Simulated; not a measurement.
```
Co O
1.0
    -1.41423    2.44951    2.72172
     2.82845    0.00000    2.72172
     1.41422    2.44951    0.00000
Co O
2 2
Cartesian
  1.4142 2.4495 1.3609
  1.4142 2.4495 4.0826
  0.0000 3.2660 2.7217
  1.4142 0.8165 2.7217
```

Space group P-6m2; a generated structure, not necessarily the stable one; spin-polarised.

All numbers below come from an electronic-structure code, Kohn-Sham DFT of a periodic cell, PBE, built-in PAW.

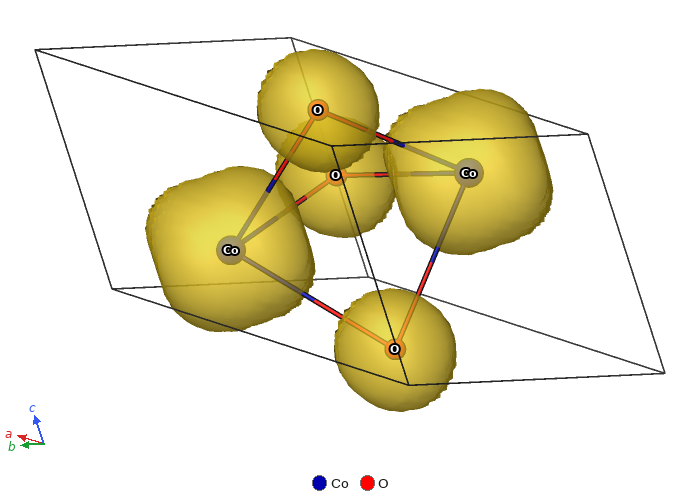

CoO. Isosurfaces of the spin density (up minus down) at +0.1 (yellow) and −0.1 e/Å³ (cyan), seen at an oblique angle. Sticks mark near contacts.

Describe the spin distribution.

Answer. The largest spin moments sit on Co: +2.5 μB (×2) in one cell of 4 atoms, with smaller moments on other sites: O (up to +0.42 μB): parallel moments (a ferromagnetic arrangement) in this solution. The cell of the calculation (4 atoms) carries 6.0 μB of net spin moment. Only one sign reaches the isovalue.

Run time: the PBE single point behind this (4 atoms in its input) took 24 s (wall time) on 2 threads of Arm Neoverse V2, with a peak memory of 0.5 GiB. The host was shared, and the program was a development build.
